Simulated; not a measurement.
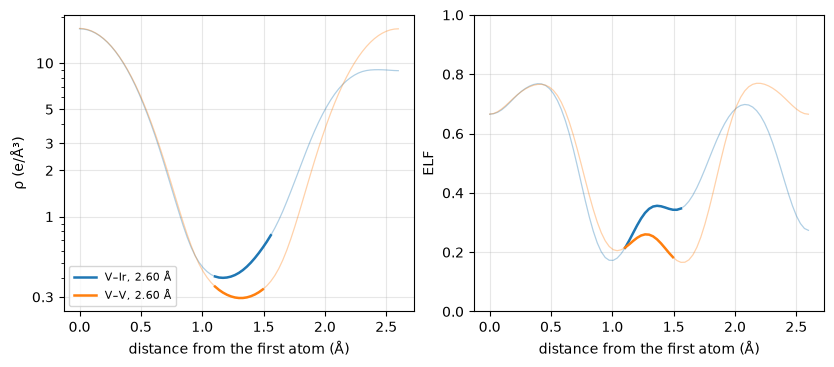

Figure 1: V3Ir. Valence charge density (pseudo) and electron localisation function along straight lines between neighbouring atoms. Thin, pale parts lie inside the atomic spheres.

Space group Fm-3m; started from the BiF3 (D0_3)_225 prototype, which need not be the ambient phase; computed without spin polarisation.

Theory: DFT PBE, scalar-relativistic, plane waves, PAW.

The density is the valence pseudo-density of a PAW calculation; it isn't the true density close to the nuclei.

Input

```
crystal:
  lattice:
    - [0.0, 3.0024063691, 3.0024063691]
    - [3.0024063691, 0.0, 3.0024063691]
    - [3.0024063691, 3.0024063691, 0.0]
  atoms:
    - { symbol: V, position: [0.5, 0.5, 0.5] }
    - { symbol: V, position: [0.25, 0.25, 0.25] }
    - { symbol: V, position: [0.75, 0.75, 0.75] }
    - { symbol: Ir, position: [0.0, 0.0, 0.0] }
basis:
  ecutwfc: 420
kpoints:
  mp_grid: { grid: [14, 14, 14] }
hamiltonian:
  xc: pbe
scf:
  occupations: { method: gaussian, width: 0.1 }
output:
  forces: true
  stress: true
  eigenvalues: true
  write_density: true
  write_potential: true
  elf: true
  volumetric_format: npy
relax:
  adjacent_minimum: "off"
  f_tol: 0.01
  max_steps: 80
  cell: { stress_tol: 0.05 }
```

Run with:

```sh
dft run input.yaml --threads 1 --pin off --max-ram 2560MiB --backend cpu --events-out ev --progress --plain --runs-dir out
```

Below, planes, directions and counts refer to the conventional cell (a = 6.00 Å, b = 6.00 Å, c = 6.00 Å, α = 90.00°, β = 90.00°, γ = 90.00°).

The fields are those of the relaxed geometry.

### Compare the contacts.

V–Ir (2.60 Å): ρ is about 0.43 e/Å³ halfway; the ELF is about 0.35 at the midpoint.
V–V (2.60 Å): ρ is about 0.3 e/Å³ halfway; the ELF is about 0.25 at the midpoint (no shared electron pair shows on this line).

Time and hardware: the PBE cell relaxation behind this (4 atoms in its input) took 34 s on one thread of Arm Neoverse V2, with a peak memory of 0.44 GiB. The host was shared, and the program was a development build.
